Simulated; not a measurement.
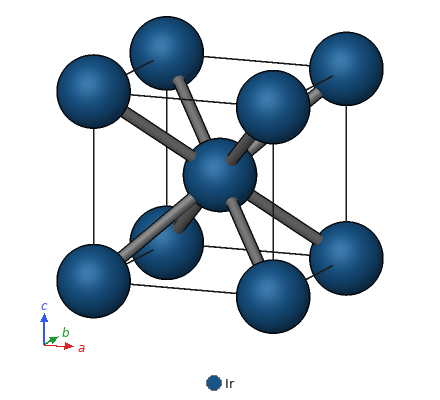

Ir (Im-3m, No. 229): a calculation's starting geometry; the starting structure was generated, so it need not be a known form of this composition.

```cif
data_structure
_symmetry_space_group_name_H-M 'P 1'
_symmetry_Int_Tables_number 1
_cell_length_a 3.0478
_cell_length_b 3.0478
_cell_length_c 3.0478
_cell_angle_alpha 90.000
_cell_angle_beta 90.000
_cell_angle_gamma 90.000
_cell_volume 28.31
loop_
_atom_site_label
_atom_site_type_symbol
_atom_site_fract_x
_atom_site_fract_y
_atom_site_fract_z
_atom_site_occupancy
Ir1 Ir 0.00000 0.00000 0.00000 1
Ir2 Ir 0.50000 0.50000 0.50000 1
```

> What will a HAADF-like image along [001] show? The image is simulated as a sum over atoms of Z^1.8, blurred by a 1.26 Å probe (no channelling). The probe carries 25 % of its weight in a tail 2.5 times as wide.

The columns repeat on a square net with a repeat of 2.16 Å (plane group p4mm). All columns are alike (Ir). The shortest distance between visible columns is 2.16 Å in projection. Along the beam the structure repeats every 3.05 Å (by the cell; the image doesn't show it).

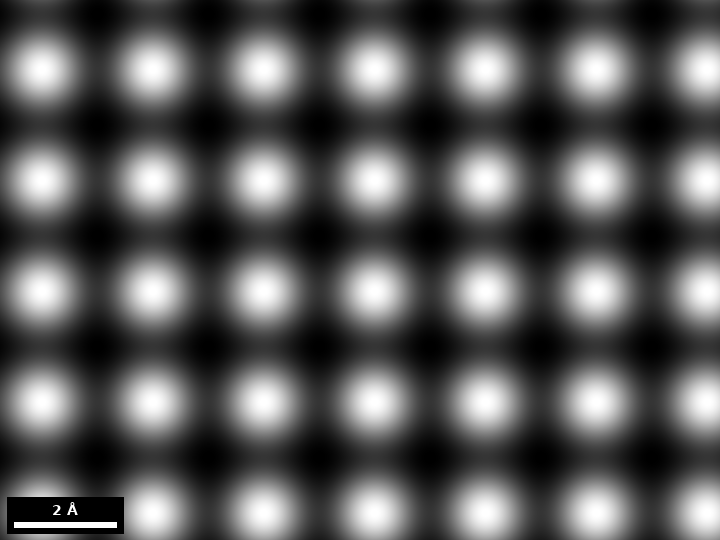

The simulated image.

Cost: the PBE single point behind this took 0.61 s (wall time) on 2 threads (processor not recorded). The program was a development build.
